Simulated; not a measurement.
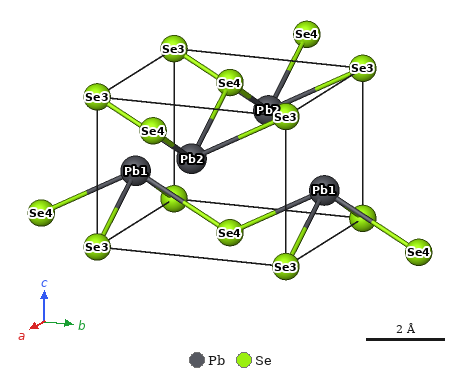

Reference structure: a crystal of PbSe (built on the PbO type). Style: ball-and-stick. Shown: the cell of the calculation, slightly off an axis.

The calculation used an electronic-structure code, DFT PBEsol, scalar-relativistic, plane waves, PAW. Settings: plane-wave cutoff 420 eV; k-point mesh 6 × 6 × 8; occupations gaussian; smearing width 0.05 eV; no spin polarisation.

The variant: The cell is strained by −2.0 % along b and none across it (volume −2.0 %), the atoms keeping their fractional coordinates. No relaxation follows.

What does the calculation give for the changed structure?

The energy rises by 3.4 meV per atom. The pressure goes from 0.0 to 1.2 GPa. The principal stresses (compression positive) are 2.0 GPa along b, 1.0 GPa along a, 0.8 GPa along c. The largest forces, 0.14 eV/Å, act on Se3 and Se4; on Se3 it points along +c. The gap on the k-mesh: 0.16 eV before, 0.14 eV after. Near-neighbour distances before and after: Pb–Se 2.965 → 2.919 to 2.965 Å. The space group (tolerance 0.01 Å) goes from P4/nmm (No. 129) to Pmmn (No. 59).

Drawn alike, the variant:

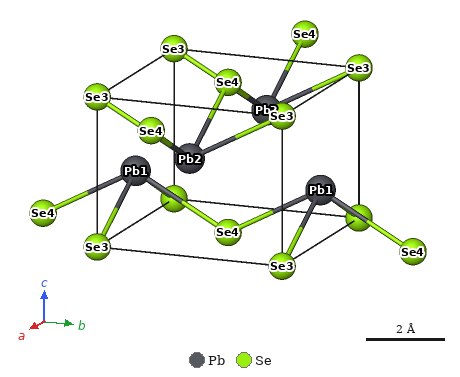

Wall time of the runs with 4 atoms in the input: PBEsol single point, 7.8 s; PBEsol cell relaxation, 17 s. They ran on 4 threads (processor not recorded). Each time covers all that its run computed. The program was a development build.
